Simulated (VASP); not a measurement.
Consider LaBi.

```
CELL_PARAMETERS angstrom
5.42203 0.00000 0.00000
-2.71101 4.69561 0.00000
0.00000 0.00000 6.33931
ATOMIC_POSITIONS crystal
La 0.33333 0.66667 0.25000
La 0.66667 0.33333 0.75000
Bi 0.66667 0.33333 0.25000
Bi 0.33333 0.66667 0.75000
```

Space group P6₃/mmc; a generated structure, not necessarily the stable one; changed on purpose from its base cell (hydrostatic strain -3.9%); computed pressure about 6 GPa in this cell.

Theory: VASP, Kohn-Sham DFT of a periodic cell, PBE, VASP PAW PBE potentials, recommended.

Question: What can the converged valence pseudo-density and electron localisation function tell about the bonding?

Answer: La–Bi (3.13 Å): the density is about 0.25 e/Å³ at the midpoint; the ELF is about 0.30 at the midpoint: no shared electron pair shows on this line.

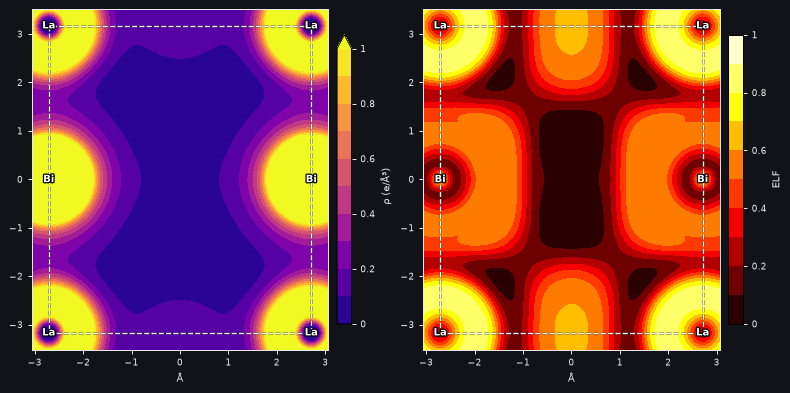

Computed valence pseudo-density and electron localisation function on the (010) plane of the conventional cell, in this order. 

The density is the valence pseudo-density of a PAW calculation; it isn't the true density close to the nuclei.

The PBE single point behind this (4 atoms in its input) took 8 min of wall time on one MPI rank of Intel Xeon 6975P-C (Granite Rapids). Command: `mpirun -np 1 vasp_std > vasp.out`. The host was shared with other jobs.
